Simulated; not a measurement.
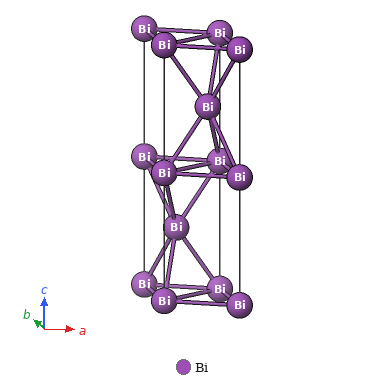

System: Bi, space group P6_3/mmc (No. 194). The picture shows the conventional cell.

Structure:
```
CELL_PARAMETERS angstrom
3.55573 0.00000 0.00000
-1.77786 3.07935 0.00000
0.00000 0.00000 11.91086
ATOMIC_POSITIONS crystal
Bi 0.00000 0.00000 0.00000
Bi 0.00000 0.00000 0.50000
Bi 0.33333 0.66667 0.25000
Bi 0.66667 0.33333 0.75000
```

One of the inputs:
```
crystal:
  lattice:
    - [3.5076701399, 0.0, 0.0]
    - [-1.75383507, 3.0377314493, 0.0]
    - [0.0, 0.0, 11.7498808673]
  atoms:
    - { symbol: Bi, position: [0.0, 1.0, 0.0] }
    - { symbol: Bi, position: [0.0, 1.0, 0.5] }
    - { symbol: Bi, position: [0.3333333333, 0.6666666667, 0.25] }
    - { symbol: Bi, position: [0.6666666667, 0.3333333333, 0.75] }
hamiltonian:
  xc: rpbe
  pseudopotentials:
    kind: paw
    paw:
      Bi: "pseudopotentials/Bi.paw"
basis:
  ecutwfc: 420
  fft_grid_basis: typed
kpoints:
  mp_grid: { grid: [12, 12, 3], shift: [0, 0, 0] }
magnetization:
  spin_polarized: false
scf:
  occupations: { method: fermi_dirac, width: 0.1 }
  lower_state_search: "off"
output:
  stress: true
  write_density: true
  write_potential: true
  elf: true
  volumetric_format: npy
```

Calculation: plane-wave DFT, scalar-relativistic PAW made under PBE with cores redone for the functional, no dispersion; the given relaxed cell is scaled uniformly, energy at zero smearing counts from the unscaled cell, pressure at the given Fermi-Dirac smearing is positive in compression. Level: RPBE, no spin polarisation.

wave cutoff 420 eV; smearing width 0.1 eV; k mesh 12×12×3.

V(given) is 32.60 Å³/atom.

Predict the energy change per atom and pressure against V/V(given). The V/V(given) takes the values 0.88, 0.92, 0.96, 1.00, 1.04, 1.08, 1.12.

A third-order Birch–Murnaghan fit gives V0 = 32.51 Å³/atom, B0 = 47.7 GPa and B′ = 4.6. The energy change per atom is 84.33 meV at V/V(given) 0.88 and 59.12 meV at 1.12; the lowest computed point is at V/V(given) 1.00 (0.00 meV). The pressure falls from 8.03 GPa at V/V(given) 0.88 to −4.18 GPa at 1.12, and changes sign near 1.00.

| V/V(given) | energy change per atom (meV) | pressure (GPa) |
| --- | --- | --- |
| 0.88 | 84.33 | 8.03 |
| 0.92 | 33.71 | 4.69 |
| 0.96 | 7.21 | 2.03 |
| 1.00 | 0.00 | −0.08 |
| 1.04 | 8.22 | −1.77 |
| 1.08 | 28.78 | −3.11 |
| 1.12 | 59.12 | −4.18 |

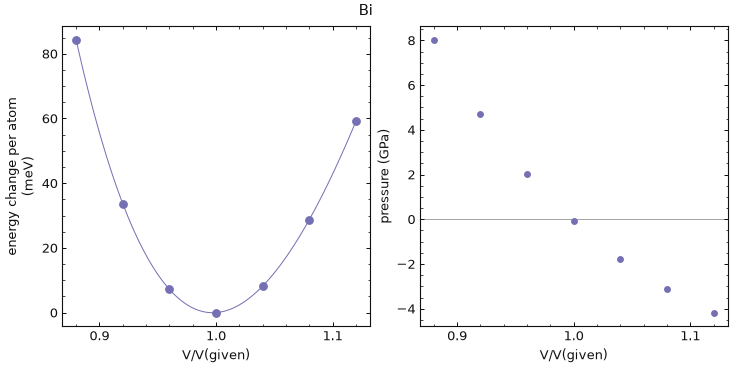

Timing: 7 timed runs behind this (RPBE equation of state; inputs of 4 atoms) took 4.4 to 7.2 s of wall time each (median 5.2 s), on 2 threads (processor not recorded). The program was a development build.
